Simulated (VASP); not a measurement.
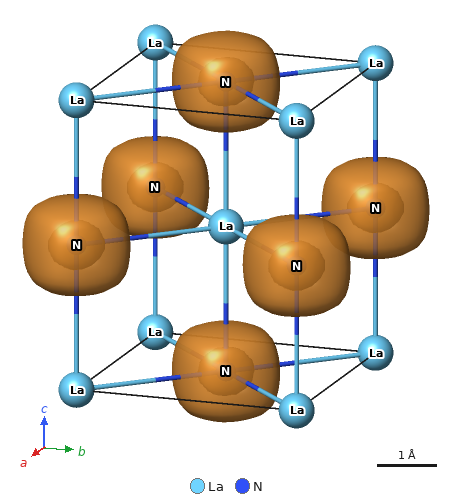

The picture shows: LaN. Isosurface of the ELF at 0.75 (orange), seen slightly off an axis. Only the valence region is drawn (cores and ρ < 0.01 e/Å³ removed). Sticks mark near contacts.

Space group I4/mmm; a generated structure, not necessarily the stable one; changed on purpose from its base cell (epitaxial xy strain +5.8%); computed pressure about −7 GPa in this cell.

Level of theory: Kohn-Sham DFT of a periodic cell, r2SCAN, VASP PAW PBE potentials, recommended (VASP).

Core electrons are frozen (PAW), and the valence fields are smoothed inside the atomic spheres.

### What do the ELF domains correspond to?

The surface consists of two regions wrapped around N (the valence shell of each), counted in one cell of 4 atoms. Any copies at cell faces, edges or corners count once. Profiles from the grid: La–N (2.55 Å): the ELF is about 0.20 at the midpoint; a closed-shell, largely ionic contact. La–N (2.81 Å): the ELF is about 0.15 at the midpoint (an ionic contact with no shared pair).

Cost: the r2SCAN single point behind this (2 atoms in its input) needed 2.2 min (wall time) on one MPI rank of AMD EPYC 9R45 (Zen 5). Command: `mpirun -np 1 vasp_std > vasp.out`. The host was shared with other jobs.
